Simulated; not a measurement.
**Two runs on SiC**

System: SiC (P6₃mc, 8 atoms in the cell).
Method of the first run: DFT, PBE, plane waves, PAW, no spin polarisation.

The structure was built on a prototype by a generator; it need not be a known phase. Text and figures count atoms from 1; the logs count them from 0 in places.

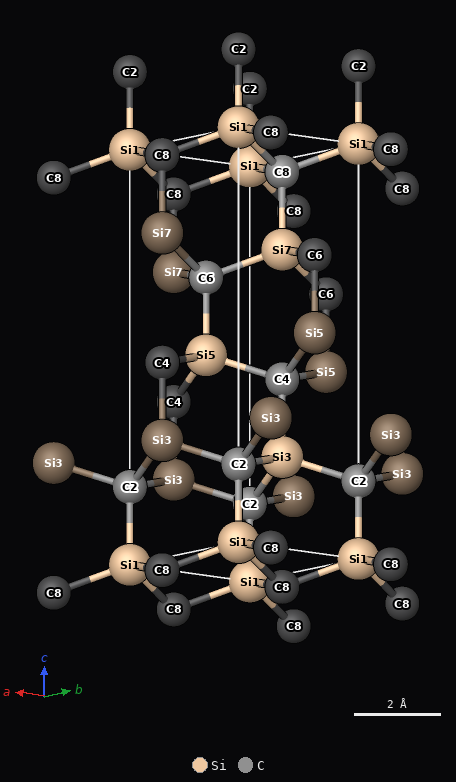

Fig. 1: The starting structure (ball-and-stick view of the cell of the calculation, seen at an oblique angle; neighbours outside the cell are drawn fainter; atoms are numbered from 1 in the order of the input). Near neighbours in the crystal (not all of them lie inside the picture): Si has 4 C at 1.89 to 1.90 Å; C has 4 Si at 1.89 to 1.90 Å.

Input, the first run:
```yaml
crystal:
  lattice:
    - [3.0919380094, 0.0, 0.0]
    - [-1.5459690047, 2.677696863, 0.0]
    - [0.0, 0.0, 10.1485804092]
  atoms:
    - { symbol: Si, position: [0.0, 0.0, 0.0] }
    - { symbol: C, position: [0.0, 0.0, 0.1875] }
    - { symbol: Si, position: [0.3333333333, 0.6666666667, 0.25] }
    - { symbol: C, position: [0.3333333333, 0.6666666667, 0.4375] }
    - { symbol: Si, position: [0.6666666667, 0.3333333333, 0.5] }
    - { symbol: C, position: [0.6666666667, 0.3333333333, 0.6875] }
    - { symbol: Si, position: [0.3333333333, 0.6666666667, 0.75] }
    - { symbol: C, position: [0.3333333333, 0.6666666667, 0.9375] }
basis:
  ecutwfc: 420
  xc_grid: 4
kpoints:
  mp_grid: { grid: [12, 12, 3] }
hamiltonian:
  xc: pbe
scf:
  occupations: { method: gaussian, width: 0.02 }
output:
  forces: true
  eigenvalues: true
  stress: true
relax:
  adjacent_minimum: "off"
  f_tol: 0.01
  max_steps: 45
  cell: { stress_tol: 0.05 }
```

Command:
```bash
dft run input.yaml --threads 1 --pin off --max-ram 2560MiB --backend cpu --events-out ev --progress --plain --runs-dir out
```

Hardware: 1 thread of Arm Neoverse V2, 24 GiB of memory available, shared host.

Output, shortened to warnings, some set-up lines, iterations and results (the first run):
```
Basis set: ecut = 420 eV, 1629 PW (Γ), exchange–correlation on 96×96×288 points (64 copies of the dense FFT grid, shifted against one another)
Symmetry: 12 space group operations
k-points: 38 of 432 (time reversal used)
Initial density: superposition of atomic densities (neutral atoms: chi_scale 0, normalization atom), corrected by the library's trained network
[...]
SCF iter   1: F=—  HF=-3548.645256 eV  |F-HF|=—  |Δ(HF+E_count)|=         —  Δρ=2.81e-3  dr2=7.22e-3  ethr=1.77e-3  ⟨swp⟩=6.4  Hψ=5113  notcnv=0
SCF iter   2: F=—  HF=-3548.644834 eV  |F-HF|=—  |Δ(HF+E_count)|=   4.22e-4  Δρ=7.46e-4  dr2=2.41e-4  ethr=2.26e-5  ⟨swp⟩=2.3  Hψ=1939  notcnv=0  defer=101
SCF iter   3: F=—  HF=-3548.645053 eV  |F-HF|=—  |Δ(HF+E_count)|=   2.18e-4  Δρ=3.03e-4  dr2=3.50e-5  ethr=7.54e-7  ⟨swp⟩=2.4  Hψ=1447  notcnv=0  defer=101
SCF iter   4: F=—  HF=-3548.645109 eV  |F-HF|=—  |Δ(HF+E_count)|=   5.63e-5  Δρ=5.66e-5  dr2=5.81e-6  ethr=1.09e-7  ⟨swp⟩=2.0  Hψ=1381  notcnv=0  defer=101
SCF iter   5: F=—  HF=-3548.645109 eV  |F-HF|=—  |Δ(HF+E_count)|=   1.22e-7  Δρ=1.70e-5  dr2=1.84e-7  ethr=1.81e-8  ⟨swp⟩=2.0  Hψ=1214  notcnv=0  defer=101
[... 32 lines ...]
SCF iter   6: F=-3548.646357 eV  HF=-3548.646357 eV  |F-HF|=9.09e-13  |Δ(HF+E_count)|=    0.00e0  Δρ=9.92e-9  dr2=7.31e-14  ethr=1.00e-12  ⟨swp⟩=1.0  Hψ=912  notcnv=0
SCF iter   7: F=-3548.646357 eV  HF=-3548.646357 eV  |F-HF|=0.00e0  |Δ(HF+E_count)|=  9.09e-13  Δρ=1.67e-9  dr2=1.11e-15  ethr=1.00e-12  ⟨swp⟩=1.0  Hψ=912  notcnv=0
SCF iter   8: F=-3548.646357 eV  HF=-3548.646357 eV  |F-HF|=1.82e-12  |Δ(HF+E_count)|=    0.00e0  Δρ=4.91e-10  dr2=2.13e-16  ethr=1.00e-12  ⟨swp⟩=1.1  Hψ=1980  notcnv=0
SCF 5 converged in 8 iterations: F = -3548.646357 eV  dr2 = 2.13e-16
relax step   5: F+E_penalty+E_count = -3548.64635682 eV  Δ(F+E_penalty+E_count) = +5.409e-5 eV  max|allowed force component| = 2.841e-3 eV/Å  Δτ_max = 0.0000 Å  P = -0.002 …
basis re-selected at this cell: Δ(F+E_penalty+E_count) = +5.409e-5 eV, ΔP = -0.001 GPa vs the last step (what re-selecting the basis moved, of the pressure what is left beyond the Pulay correction that the steps carried, after the strain that the cell walked since its last selection, with what the …
SCF converged after 8 iterations
Free energy (F): -3548.646357 eV
Harris-Foulkes:  -3548.646357 eV  (|F-HF|=1.82e-12)
Internal energy: -3548.646357 eV  (E = F + TS)
E sigma→0 (E₀):  -3548.646357 eV
Fermi energy:    10.475055 eV
--- Per-component energies (eV) ---
  E_band       = 110.124694
  E_kinetic    = 539.772183
  E_local      = -422.791464  (includes V_loc(G=0)·N_el)
  E_nonlocal   = 206.615344
  E_hartree    = 129.637104
  E_xc         = -421.022106
  E_vxc        = -436.194518  (∫ρ·V_xc dr)
  E_paw        = -2448.067088  (= ΣΔE_a)
  E_vpaw       = -36.551108  (= ΣTr[D̂ρ^β])
  E_aug_tail   = 0.000048  (compensation charges beyond the density's cutoff)
  E_ewald      = -1132.790379
  E_smearing   = -0.000000  (= −TS)
  E_closure    = 0.000000  (closes the sum)
  Σ components = -3548.646357   (vs F -3548.646357, Δ=0.00e0)
--- Forces (eV/Å), atoms counted from 1 ---
  atom   1  Si     0.00000000    -0.00000000     0.00048876
  atom   2  C      0.00000000    -0.00000000    -0.00064304
  atom   3  Si    -0.00000000     0.00000000     0.00284098
  atom   4  C      0.00000000    -0.00000000    -0.00268671
  atom   5  Si    -0.00000000     0.00000000     0.00048876
  atom   6  C     -0.00000000     0.00000000    -0.00064304
  atom   7  Si     0.00000000    -0.00000000     0.00284098
  atom   8  C      0.00000000     0.00000000    -0.00268671
  max |Σ_I F_I| component: 9.07e-9 eV/Å
--- Stress (GPa, compression-positive) ---
        0.011535      -0.000000       0.000000
       -0.000000       0.011535      -0.000000
        0.000000      -0.000000      -0.029015
  P = ⅓ Tr σ = -0.0020 GPa (-0.020 kbar)
--- Relaxed structure (4 steps of the walk, 4 accepted, 1 SCFs on fresh bases) ---
  F+E_penalty+E_count = -3548.64635682 eV   max|allowed force component| = 2.841e-3 eV/Å   (the final SCF, on the basis selected at the relaxed cell)
  cell:  # Å, volume = 83.9831 Å³
    - [3.094065942609741, -1.1783044793572098e-33, 4.531940305220039e-34]
    - [-1.5470329713048705, 2.67953970728428, -5.742647927361074e-20]
[...]
```

The input of the second run differs as follows (lines with − go, lines with + come):
```diff
-  xc_grid: 4
+  populations: true
```

How does the second run compare with the first run?

The energy doesn't change within 0.01 meV per atom. The number of SCF iterations is the same.

Output, shortened to warnings, some set-up lines, iterations and results (the second run):
```
Basis set: ecut = 420 eV, 1629 PW (Γ), exchange–correlation on 48×48×144 points (8 copies of the dense FFT grid, shifted against one another)
Symmetry: 12 space group operations
k-points: 38 of 432 (time reversal used)
Initial density: superposition of atomic densities (neutral atoms: chi_scale 0, normalization atom), corrected by the library's trained network
[...]
SCF iter   1: F=—  HF=-3548.645189 eV  |F-HF|=—  |Δ(HF+E_count)|=         —  Δρ=2.80e-3  dr2=7.21e-3  ethr=1.77e-3  ⟨swp⟩=6.4  Hψ=5113  notcnv=0
SCF iter   2: F=—  HF=-3548.644767 eV  |F-HF|=—  |Δ(HF+E_count)|=   4.23e-4  Δρ=7.46e-4  dr2=2.42e-4  ethr=2.25e-5  ⟨swp⟩=2.3  Hψ=1938  notcnv=0  defer=101
SCF iter   3: F=—  HF=-3548.644983 eV  |F-HF|=—  |Δ(HF+E_count)|=   2.16e-4  Δρ=3.03e-4  dr2=3.50e-5  ethr=7.55e-7  ⟨swp⟩=2.4  Hψ=1447  notcnv=0  defer=101
SCF iter   4: F=—  HF=-3548.645086 eV  |F-HF|=—  |Δ(HF+E_count)|=   1.03e-4  Δρ=5.68e-5  dr2=5.82e-6  ethr=1.10e-7  ⟨swp⟩=2.1  Hψ=1419  notcnv=0  defer=101
SCF iter   5: F=—  HF=-3548.645086 eV  |F-HF|=—  |Δ(HF+E_count)|=   1.28e-7  Δρ=1.76e-5  dr2=1.91e-7  ethr=1.82e-8  ⟨swp⟩=2.0  Hψ=1214  notcnv=0  defer=101
[... 32 lines ...]
SCF iter   6: F=-3548.646334 eV  HF=-3548.646334 eV  |F-HF|=4.55e-13  |Δ(HF+E_count)|=  2.27e-12  Δρ=5.32e-8  dr2=1.60e-12  ethr=1.00e-12  ⟨swp⟩=1.0  Hψ=912  notcnv=0
SCF iter   7: F=-3548.646334 eV  HF=-3548.646334 eV  |F-HF|=9.09e-13  |Δ(HF+E_count)|=    0.00e0  Δρ=2.80e-8  dr2=3.11e-13  ethr=1.00e-12  ⟨swp⟩=1.0  Hψ=912  notcnv=0
SCF iter   8: F=-3548.646334 eV  HF=-3548.646334 eV  |F-HF|=9.09e-13  |Δ(HF+E_count)|=  9.09e-13  Δρ=1.07e-8  dr2=4.40e-14  ethr=1.00e-12  ⟨swp⟩=2.0  Hψ=2190  notcnv=0
SCF 5 converged in 8 iterations: F = -3548.646334 eV  dr2 = 4.40e-14
relax step   5: F+E_penalty+E_count = -3548.64633364 eV  Δ(F+E_penalty+E_count) = +5.409e-5 eV  max|allowed force component| = 2.841e-3 eV/Å  Δτ_max = 0.0000 Å  P = -0.002 …
basis re-selected at this cell: Δ(F+E_penalty+E_count) = +5.409e-5 eV, ΔP = -0.001 GPa vs the last step (what re-selecting the basis moved, of the pressure what is left beyond the Pulay correction that the steps carried, after the strain that the cell walked since its last selection, with what the …
SCF converged after 8 iterations
Free energy (F): -3548.646334 eV
Harris-Foulkes:  -3548.646334 eV  (|F-HF|=9.09e-13)
Internal energy: -3548.646334 eV  (E = F + TS)
E sigma→0 (E₀):  -3548.646334 eV
Fermi energy:    10.475057 eV
--- Per-component energies (eV) ---
  E_band       = 110.124748
  E_kinetic    = 539.772277
  E_local      = -422.791425  (includes V_loc(G=0)·N_el)
  E_nonlocal   = 206.615324
  E_hartree    = 129.637120
  E_xc         = -421.022104
  E_vxc        = -436.194604  (∫ρ·V_xc dr)
  E_paw        = -2448.067092  (= ΣΔE_a)
  E_vpaw       = -36.551113  (= ΣTr[D̂ρ^β])
  E_aug_tail   = 0.000048  (compensation charges beyond the density's cutoff)
  E_ewald      = -1132.790482
  E_smearing   = -0.000000  (= −TS)
  E_closure    = 0.000000  (closes the sum)
  Σ components = -3548.646334   (vs F -3548.646334, Δ=0.00e0)
--- Forces (eV/Å), atoms counted from 1 ---
  atom   1  Si     0.00000000     0.00000000     0.00048941
  atom   2  C      0.00000000     0.00000000    -0.00064374
  atom   3  Si     0.00000000    -0.00000000     0.00284078
  atom   4  C      0.00000000     0.00000000    -0.00268641
  atom   5  Si     0.00000000    -0.00000000     0.00048941
  atom   6  C     -0.00000000    -0.00000000    -0.00064374
  atom   7  Si     0.00000000     0.00000000     0.00284078
  atom   8  C      0.00000000    -0.00000000    -0.00268641
  max |Σ_I F_I| component: 9.00e-8 eV/Å
--- Stress (GPa, compression-positive) ---
        0.011532      -0.000000       0.000000
        0.000000       0.011532      -0.000000
        0.000000      -0.000000      -0.029009
  P = ⅓ Tr σ = -0.0020 GPa (-0.020 kbar)
--- Relaxed structure (4 steps of the walk, 4 accepted, 1 SCFs on fresh bases) ---
  F+E_penalty+E_count = -3548.64633364 eV   max|allowed force component| = 2.841e-3 eV/Å   (the final SCF, on the basis selected at the relaxed cell)
  cell:  # Å, volume = 83.9831 Å³
    - [3.094065682247218, 0.0, 6.344716427308053e-34]
    - [-1.547032841123609, 2.6795394818037215, -5.743589561457303e-20]
[...]
```

The two runs side by side:

| quantity | the first run | the second run |
| --- | --- | --- |
| outcome | converged | converged |
| free energy per atom (eV) | −443.5808 | −443.5808 |
| gap on the mesh (eV) | 2.22 | 2.22 |
| pressure (GPa) | 0.00 | 0.00 |
| largest force (eV/Å) | 0.003 | 0.003 |
| SCF iterations | 32 | 32 |
| irreducible k-points | 38 | 38 |
| wall time (shared host) | 35 s | 33 s |
